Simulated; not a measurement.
# Nudged elastic band, with input and output: TiSi16 (part 3 of 3)

The same run, continued: TiSi16 (defect cell, 17 atoms in the cell); DFT PBE-D3(BJ), scalar-relativistic, plane waves, PAW, PAW set soft_1, no spin polarisation; cutoff 420 eV, 2×2×2 k-mesh, Fermi–Dirac smearing of 0.02 eV. It belongs to a series of runs on one base structure; here: band between the two ends.

Geometry of the input (Å; fractional positions):
```
0.0000  5.4300  5.4300
5.4300  0.0000  5.4300
5.4300  5.4300  0.0000
Si 0.0019  -0.0164  0.0142
Si 0.1258  0.1181  0.1385
Si -0.0069  -0.0017  0.5117
Si 0.1258  0.1180  0.6324
Si 0.0015  0.5008  0.0148
Si 0.1216  0.6208  0.1374
Si 0.0008  0.5006  0.4998
Si 0.1255  0.6252  0.6329
Si 0.4990  -0.0020  0.0054
Si 0.6192  0.1183  0.1382
Si 0.4989  -0.0015  0.5113
Si 0.6225  0.1220  0.6349
Si 0.4844  0.5011  0.0145
Si 0.6188  0.6250  0.1389
Si 0.4986  0.4926  0.5121
Si 0.6183  0.6254  0.6327
Ti 0.8719  0.3713  -0.1135
```

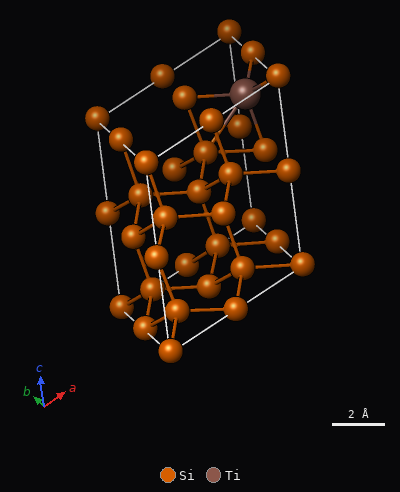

Figure 1. The starting structure (ball-and-stick view of the cell of the calculation, seen slightly off an axis).

### Output, continued
```
  k-point 7: bands = ["-49.2400", "-25.7185", "-25.5802", "-25.5796", "-4.1999", "-4.1700", "-2.4585", "-2.3361", "-2.3118", "-2.2241", "-2.0731", "-2.0699", "0.2393", "0.4076", "0.5792", "0.6114", "0.7025", "0.7803", "2.7995", "2.9996", "3.2464", "3.2741", "3.3743", "3.4234", "3.4348", "3.5835", "4.4737", "4.4871", "4.6652", "4.6953", "4.7932", "4.9993", "5.8254", "6.1060", "6.1122", "6.4853", "6.7734", "7.5751", "7.9263", "8.1958", "8.2010", "8.3928", "8.4350", "8.5512", "8.8345", "8.8851", "8.9566", "9.5715", "10.2214", "10.5696", "10.7006", "10.8391", "11.2383", "11.3226", "11.5115"]
this run last wrote the band of iteration 6 to [file]
--- NEB band (7 images, 6 band iterations, 448 SCF iterations) ---
  forward barrier  = 1.710024 eV
  backward barrier = 1.709988 eV
  lagrangian_above_aufbau_ev (what the smearing adds, to first order; not taken off the barriers): saddle image -0.015798 eV, end points -0.015840 and -0.014742 eV
  climbing image's point = a first-order saddle point (lowest curvatures found: -4.28 and 0.14 eV/Å²)
  energies are F+E_penalty+E_count in eV, relative to image 0
  image     s (Å)  Δ vs image 0  max|band force component| (eV/Å)
      0    0.0000      0.000000                                 —
      1    0.5290      0.132506                          1.057e-2
      2    1.0582      1.040083                          2.856e-2
  *   3    1.5876      1.710024                          3.152e-2
      4    2.1285      1.018542                          2.377e-2
      5    2.6691      0.116099                          9.058e-3
      6    3.2094      0.000036                                 —
  saddle-point geometry (image 3):
  cell:  # Å, volume = 320.2060 Å³
    - [0.0, 5.43, 5.43]
    - [5.43, 0.0, 5.43]
    - [5.43, 5.43, 0.0]
  atoms:
    - { symbol: Si, position: [0.005336477486651711, -0.031377551785607694, 0.014649791801447038] }
    - { symbol: Si, position: [0.14969412465585186, 0.11319380991139871, 0.12437605168278604] }
    - { symbol: Si, position: [0.0064329850379219525, -0.0006700886346096492, 0.4953391269530096] }
    - { symbol: Si, position: [0.11915189156418259, 0.11194503647975527, 0.6436775475725817] }
    - { symbol: Si, position: [0.005318523999595537, 0.5118361111418963, 0.014648552314290963] }
    - { symbol: Si, position: [0.10194457528067508, 0.6083585639302982, 0.18176640572885006] }
    - { symbol: Si, position: [-0.02329145467843205, 0.48320268246992426, 0.5573118600352984] }
    - { symbol: Si, position: [0.1191495442350442, 0.6256558750770553, 0.6436748103982586] }
    - { symbol: Si, position: [0.5099216464225795, 0.016596541342850546, -0.042706493083700336] }
    - { symbol: Si, position: [0.6066933107256745, 0.11326659067997025, 0.1241282209743102] }
    - { symbol: Si, position: [0.49281717167500433, -0.0005972314746534035, 0.49511948513799087] }
    - { symbol: Si, position: [0.6351453455647231, 0.14173663996401242, 0.5817914028408622] }
    - { symbol: Si, position: [0.46216494523232904, 0.5119073468777346, 0.014400058028614382] }
    - { symbol: Si, position: [0.6066745810897838, 0.656322797330009, 0.12412960697443887] }
    - { symbol: Si, position: [0.49281474509529494, 0.5130739748442799, 0.49511822338149103] }
    - { symbol: Si, position: [0.6054941383647341, 0.6257289771271433, 0.6434555847514993] }
    - { symbol: Ti, position: [0.8059927182483861, 0.31253588971854357, 0.06935348950797171] }
```

### The last band as extended XYZ (Å, eV, eV/Å)
```
17
Lattice="0.0000 5.4300 5.4300 5.4300 0.0000 5.4300 5.4300 5.4300 0.0000" Properties=species:S:1:pos:R:3:forces:R:3 image=0 energy=-12676.06554
Si   -0.0115    0.0876   -0.0785    0.0034   0.0030  -0.0029
Si    1.3933    1.4351    1.3239   -0.0021  -0.0086   0.0054
Si    2.7696    2.7411   -0.0465    0.0015  -0.0014  -0.0109
Si    4.0748    4.1171    1.3237    0.0033   0.0058  -0.0029
Si    2.7999    0.0884    2.7274    0.0017   0.0005  -0.0054
Si    4.1168    1.4064    4.0314    0.0052   0.0021  -0.0009
Si    5.4322    2.7183    2.7225   -0.0142  -0.0134   0.0125
Si    6.8317    4.1181    4.0761    0.0039   0.0016   0.0022
Si    0.0186    2.7389    2.6983    0.0116   0.0013   0.0063
Si    1.3926    4.1128    4.0047   -0.0057  -0.0076   0.0080
Si    2.7683    5.4853    2.7010    0.0074   0.0115  -0.0055
Si    4.1098    6.8273    4.0425   -0.0031  -0.0034   0.0044
Si    2.7996    2.7092    5.3511    0.0019   0.0051  -0.0007
Si    4.1476    4.1140    6.7534   -0.0121   0.0006   0.0009
Si    5.4557    5.4880    5.3822   -0.0071   0.0008  -0.0061
Si    6.8312    6.7928    6.7532    0.0063   0.0013  -0.0010
Ti    1.3997    4.1182    6.7506   -0.0020   0.0008  -0.0033
17
Lattice="0.0000 5.4300 5.4300 5.4300 0.0000 5.4300 5.4300 5.4300 0.0000" Properties=species:S:1:pos:R:3:forces:R:3 image=1 energy=-12675.93304
Si   -0.0049    0.1327   -0.1374    0.1448  -0.0059   0.0062
Si    1.3324    1.4594    1.3874    0.0632  -0.0287  -0.0628
Si    2.7195    2.7472    0.0003    0.0537   0.0207  -0.0538
Si    4.0941    4.1722    1.2530    0.0064   0.0073  -0.0074
Si    2.8577    0.1324    2.7242   -0.0069  -0.0054  -0.1450
Si    4.2359    1.5118    3.9137   -0.0780  -0.0788   0.0780
Si    5.5462    2.8219    2.6033   -0.1123  -0.1124   0.1122
Si    6.8968    4.1720    4.0555    0.0074   0.0072  -0.0069
Si   -0.0917    2.6132    2.8114    0.0806   0.0809  -0.0804
Si    1.3319    4.0372    3.9660    0.0635   0.0629   0.0278
Si    2.7191    5.4242    2.6781    0.0541   0.0544  -0.0209
Si    3.9920    6.6969    4.1578    0.0878   0.0878  -0.0876
Si    2.8570    2.7001    5.2932   -0.0060   0.1453   0.0054
Si    4.1840    4.0371    6.8177   -0.0268   0.0630  -0.0633
Si    5.4718    5.4242    5.4307    0.0212   0.0545  -0.0541
Si    6.8963    6.7991    6.6836    0.0077   0.0074  -0.0076
Ti    1.5077    4.2132    6.6420   -0.3604  -0.3603   0.3603
17
Lattice="0.0000 5.4300 5.4300 5.4300 0.0000 5.4300 5.4300 5.4300 0.0000" Properties=species:S:1:pos:R:3:forces:R:3 image=2 energy=-12675.02546
Si   -0.0867    0.1389   -0.1576    0.0928   0.1148  -0.1146
Si    1.3016    1.4746    1.4171    0.0920  -0.0545  -0.0918
Si    2.6958    2.7336    0.0228    0.0905   0.0414  -0.0906
Si    4.0999    4.1639    1.2472    0.0234   0.0730  -0.0732
Si    2.8763    0.1387    2.8053    0.1142   0.1149  -0.0934
Si    4.2983    1.5614    3.8503    0.0838   0.0839  -0.0838
Si    5.6429    2.9054    2.5056    0.0169   0.0159  -0.0167
Si    6.9014    4.1639    4.0486    0.0730   0.0728  -0.0233
Si   -0.1350    2.5567    2.8535    0.0801   0.0804  -0.0800
Si    1.3007    3.9931    3.9370    0.0925   0.0922   0.0541
Si    2.6950    5.3872    2.6778    0.0908   0.0909  -0.0418
Si    3.9454    6.6374    4.2030    0.1132   0.1125  -0.1130
Si    2.8753    2.6047    5.2731    0.1143   0.0934  -0.1145
Si    4.2114    3.9930    6.8476   -0.0538   0.0924  -0.0924
Si    5.4707    5.3871    5.4534    0.0418   0.0909  -0.0908
Si    6.9006    6.7916    6.6779    0.0728   0.0231  -0.0728
Ti    1.7673    4.4600    6.3812   -1.1383  -1.1382   1.1388
17
Lattice="0.0000 5.4300 5.4300 5.4300 0.0000 5.4300 5.4300 5.4300 0.0000" Properties=species:S:1:pos:R:3:forces:R:3 image=3 energy=-12674.35552
Si   -0.0908    0.1085   -0.1414   -0.0066   0.0025  -0.0024
Si    1.2900    1.4882    1.4275   -0.0024   0.0110   0.0022
Si    2.6861    2.7246    0.0313    0.0023   0.0293  -0.0023
Si    4.1030    4.1422    1.2549   -0.0314  -0.0004   0.0001
Si    2.8588    0.1084    2.8081    0.0025   0.0023   0.0066
Si    4.2904    1.5406    3.8569    0.0030   0.0034  -0.0032
Si    5.6500    2.8997    2.4973    0.0190   0.0192  -0.0191
Si    6.8925    4.1421    4.0443   -0.0001  -0.0003   0.0314
Si   -0.1418    2.5370    2.8590   -0.0050  -0.0051   0.0051
Si    1.2891    3.9684    3.9094   -0.0024  -0.0022  -0.0111
Si    2.6853    5.3645    2.6728    0.0024   0.0026  -0.0293
Si    3.9288    6.6080    4.2185   -0.0218  -0.0225   0.0221
Si    2.8578    2.5877    5.2892    0.0028  -0.0066  -0.0025
Si    4.2379    3.9683    6.8581    0.0111  -0.0023   0.0024
Si    5.4745    5.3645    5.4620    0.0292   0.0028  -0.0026
Si    6.8917    6.7818    6.6855   -0.0001  -0.0312   0.0002
Ti    2.0737    4.7531    6.0736   -0.0024  -0.0025   0.0025
17
Lattice="0.0000 5.4300 5.4300 5.4300 0.0000 5.4300 5.4300 5.4300 0.0000" Properties=species:S:1:pos:R:3:forces:R:3 image=4 energy=-12675.04700
Si   -0.0641    0.0833   -0.1303    0.0542  -0.0964   0.0961
Si    1.2722    1.4692    1.4440   -0.1150  -0.0960   0.1152
Si    2.6770    2.7149    0.0391   -0.0761  -0.0284   0.0761
Si    4.1064    4.1191    1.2638   -0.0381  -0.0878   0.0879
Si    2.8465    0.0832    2.7802   -0.0962  -0.0964  -0.0549
Si    4.2829    1.5200    3.8632   -0.0797  -0.0800   0.0796
Si    5.6325    2.8694    2.5136   -0.1173  -0.1169   0.1172
Si    6.8823    4.1190    4.0397   -0.0879  -0.0878   0.0381
Si   -0.1496    2.5162    2.8656   -0.0799  -0.0796   0.0799
Si    1.2712    3.9377    3.9144   -0.1150  -0.1157   0.0963
Si    2.6762    5.3426    2.6684   -0.0760  -0.0758   0.0288
Si    3.9362    6.6027    4.2098   -0.0154  -0.0154   0.0157
Si    2.8457    2.6016    5.3002   -0.0958   0.0557   0.0958
Si    4.2316    3.9375    6.8747   -0.0963  -0.1156   0.1154
Si    5.4776    5.3426    5.4698   -0.0288  -0.0757   0.0759
Si    6.8815    6.7724    6.6944   -0.0877  -0.0376   0.0878
Ti    2.3863    5.0526    5.7597    1.1510   1.1493  -1.1507
17
Lattice="0.0000 5.4300 5.4300 5.4300 0.0000 5.4300 5.4300 5.4300 0.0000" Properties=species:S:1:pos:R:3:forces:R:3 image=5 energy=-12675.94944
Si   -0.0362    0.0364   -0.0980    0.0273  -0.0578   0.0591
Si    1.2924    1.3733    1.4215    0.0110  -0.1303  -0.0094
Si    2.6836    2.7066    0.0308   -0.0060  -0.0034   0.0061
Si    4.1053    4.0797    1.2889   -0.0191  -0.0516   0.0513
Si    2.8130    0.0361    2.7507   -0.0598  -0.0570  -0.0286
Si    4.2346    1.4587    3.9102   -0.0780  -0.0778   0.0777
Si    5.5805    2.8047    2.5641   -0.0860  -0.0855   0.0856
Si    6.8558    4.0797    4.0393   -0.0512  -0.0516   0.0184
Si   -0.0815    2.5708    2.7969    0.0686   0.0706  -0.0693
Si    1.2914    3.9466    3.9953    0.0119   0.0084   0.1288
Si    2.6829    5.3370    2.6621   -0.0051  -0.0053   0.0032
Si    4.0379    6.6908    4.1073    0.1128   0.1103  -0.1115
Si    2.8124    2.6177    5.3327   -0.0587   0.0299   0.0572
Si    4.1503    3.9460    6.8528   -0.1272   0.0091  -0.0104
Si    5.4830    5.3366    5.4619   -0.0033  -0.0049   0.0048
Si    6.8553    6.7591    6.7194   -0.0508  -0.0176   0.0509
Ti    2.6474    5.3004    5.4976    0.3137   0.3144  -0.3139
17
Lattice="0.0000 5.4300 5.4300 5.4300 0.0000 5.4300 5.4300 5.4300 0.0000" Properties=species:S:1:pos:R:3:forces:R:3 image=6 energy=-12676.06551
Si   -0.0008   -0.0396   -0.0376    0.0031  -0.0005  -0.0012
Si    1.3571    1.3582    1.3587   -0.0090   0.0091   0.0099
Si    2.7552    2.7146   -0.0449   -0.0006  -0.0064   0.0025
Si    4.1211    4.0207    1.3362   -0.0085   0.0080  -0.0061
Si    2.7538   -0.0454    2.7153    0.0001   0.0023  -0.0048
Si    4.1205    1.3338    4.0226   -0.0087  -0.0054   0.0080
Si    5.4571    2.6795    2.6818   -0.0039  -0.0066  -0.0043
Si    6.8035    4.0181    4.0193    0.0085   0.0075   0.0072
Si    0.0515    2.6741    2.6727    0.0033  -0.0013  -0.0019
Si    1.3495    3.9917    3.9943    0.0010  -0.0055  -0.0055
Si    2.7489    5.3985    2.6407    0.0044  -0.0026   0.0120
Si    4.1541    6.8005    3.9840    0.0032  -0.0028  -0.0040
Si    2.7475    2.6380    5.4000    0.0042   0.0114  -0.0027
Si    4.1521    3.9834    6.8000    0.0034  -0.0042  -0.0018
Si    5.4972    5.3929    5.3931   -0.0171  -0.0026  -0.0031
Si    6.7976    6.7676    6.7703    0.0148  -0.0004  -0.0036
Ti    2.7579    5.3900    5.3902    0.0018  -0.0001  -0.0007
```

### Results in brief

| quantity | value |
| --- | --- |
| outcome | converged |
| highest image above the start | 1.710 eV |
| highest image above the end | 1.710 eV |
| electrons treated | 76 |
| wall time | 6.4 min |
| peak memory | 0.88 GiB |

### Remarks

The k-point mesh may be coarse for a cell of this size, so the results may not be converged.

Hardware used: one thread of Arm Neoverse V2. The host was shared with other jobs. The program was a development build.
